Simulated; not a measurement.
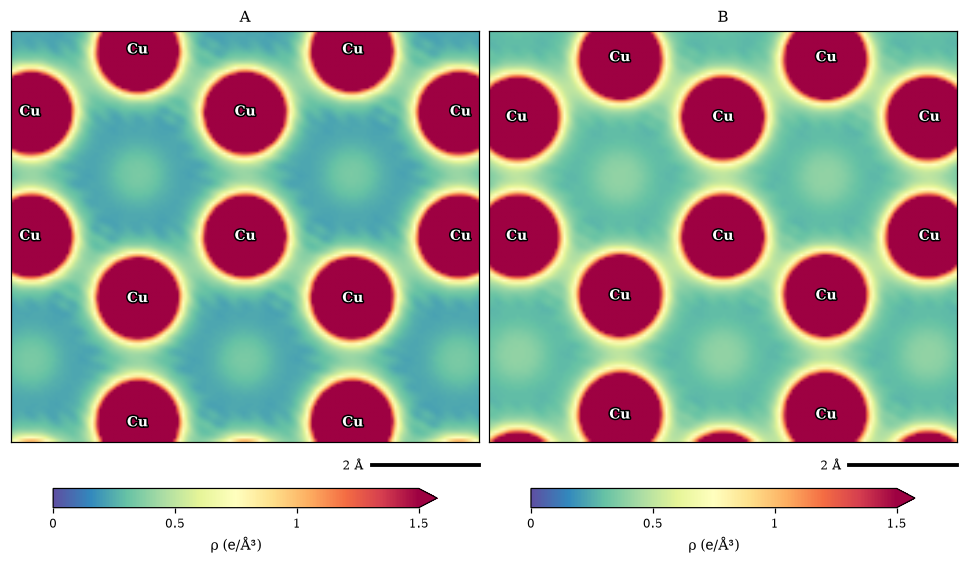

Cu. The valence charge density (pseudo) of two cells that differ in size, on the (001) plane of each (indices in the axes of the calculation cell), at one length scale and on one colour scale; one has 9.7 and the other 11.1 Å³ an atom.

Method: DFT, LDA (PW92), plane waves (420 eV) with PAW, scalar-relativistic.

The larger cell:

```
Cu
1.0
     3.99843    0.00000    0.00000
    -1.99921    3.46274    0.00000
     0.00000    0.00000    2.40040
Cu
3
Direct
  0.00000 0.00000 0.00000
  0.33333 0.66667 0.50000
  0.66667 0.33333 0.50000
```

The smaller cell: a = 3.832 Å, b = 3.832 Å, c = 2.300 Å, α = 90.00°, β = 90.00°, γ = 120.00°.

Which panel shows the smaller cell, and what does the compression change?

Panel B is the smaller cell, by 12 % in volume. From the larger cell to the smaller, the shortest Cu–Cu contact goes from 2.31 to 2.21 Å, and the density at its midpoint from 0.41 to 0.5 e/Å³.

Timing: of two timed runs behind this (inputs of 3 atoms), the shorter needed 3.3 s of wall time and the longer 4.5 s, on 2 threads of Arm Neoverse V2. The hosts were shared, and the program was a development build.
